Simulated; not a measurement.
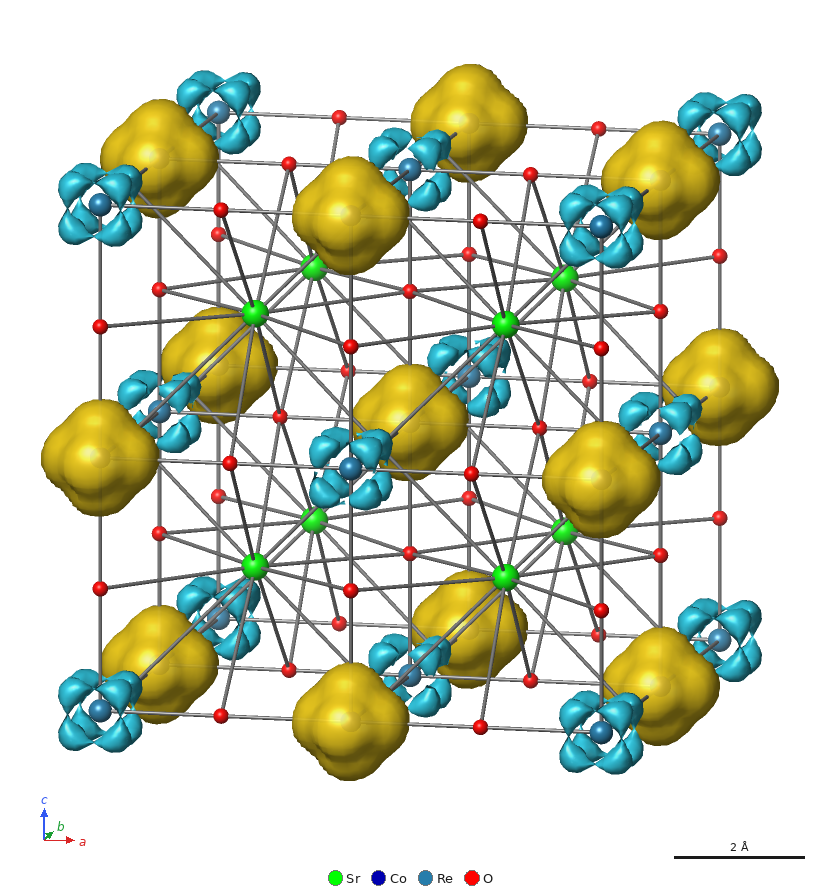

*Sr2CoReO6. Isosurfaces of the magnetisation density (up minus down) at +0.15 (yellow) and −0.15 e/Å³ (cyan), seen slightly off an axis. Sticks mark near contacts.*

Space group Fm-3m; started from the K2NaCrF6_225 prototype, which need not be the ambient phase; spin-polarised.

These are results of an electronic-structure code, DFT PBE, scalar-relativistic, plane waves, PAW, not measurements.

Core electrons are frozen (PAW), and the valence fields are smoothed inside the atomic spheres.

```
Sr Co Re O
1.0
     7.94233    0.00000    0.00000
     0.00000    7.94233    0.00000
     0.00000    0.00000    7.94233
Sr Co Re O
8 4 4 24
Direct
  0.25000 0.25000 0.25000
  0.75000 0.75000 0.25000
  0.75000 0.25000 0.75000
  0.25000 0.75000 0.75000
  0.75000 0.25000 0.25000
  0.25000 0.75000 0.25000
  0.25000 0.25000 0.75000
  0.75000 0.75000 0.75000
  0.50000 0.00000 0.00000
  0.00000 0.50000 0.00000
  0.00000 0.00000 0.50000
  0.50000 0.50000 0.50000
  0.00000 0.00000 0.00000
  0.50000 0.50000 0.00000
  0.50000 0.00000 0.50000
  0.00000 0.50000 0.50000
  0.24108 0.00000 0.00000
  0.74108 0.50000 0.00000
  0.74108 0.00000 0.50000
  0.24108 0.50000 0.50000
  0.00000 0.24108 0.00000
  0.50000 0.74108 0.00000
  0.50000 0.24108 0.50000
  0.00000 0.74108 0.50000
  0.75892 0.00000 0.00000
  0.25892 0.50000 0.00000
  0.25892 0.00000 0.50000
  0.75892 0.50000 0.50000
  0.50000 0.25892 0.00000
  0.00000 0.75892 0.00000
  0.00000 0.25892 0.50000
  0.50000 0.75892 0.50000
  0.00000 0.00000 0.24108
  0.50000 0.50000 0.24108
  0.50000 0.00000 0.74108
  0.00000 0.50000 0.74108
  0.50000 0.00000 0.25892
  0.00000 0.50000 0.25892
  0.00000 0.00000 0.75892
  0.50000 0.50000 0.75892
```

Q: Describe the spin distribution.

A: The largest spin moments sit on Co: +2.3 μB (×4) in one cell of 40 atoms, with smaller moments on other sites: Re (up to −0.27 μB): parallel main moments, as the calculation's own cell holds one site of this kind. The cell of the calculation (10 atoms) carries 2.0 μB of net spin moment.

Timing: the PBE cell relaxation behind this (10 atoms in its input) took 1.8 min of wall time on one thread of Arm Neoverse V1, with a peak memory of 0.64 GiB. The command was `dft run input.yaml --threads 1 --pin off --max-ram 2560MiB --backend cpu --events-out ev --progress --plain --runs-dir out`. The host was shared with other jobs. The program was a development build.
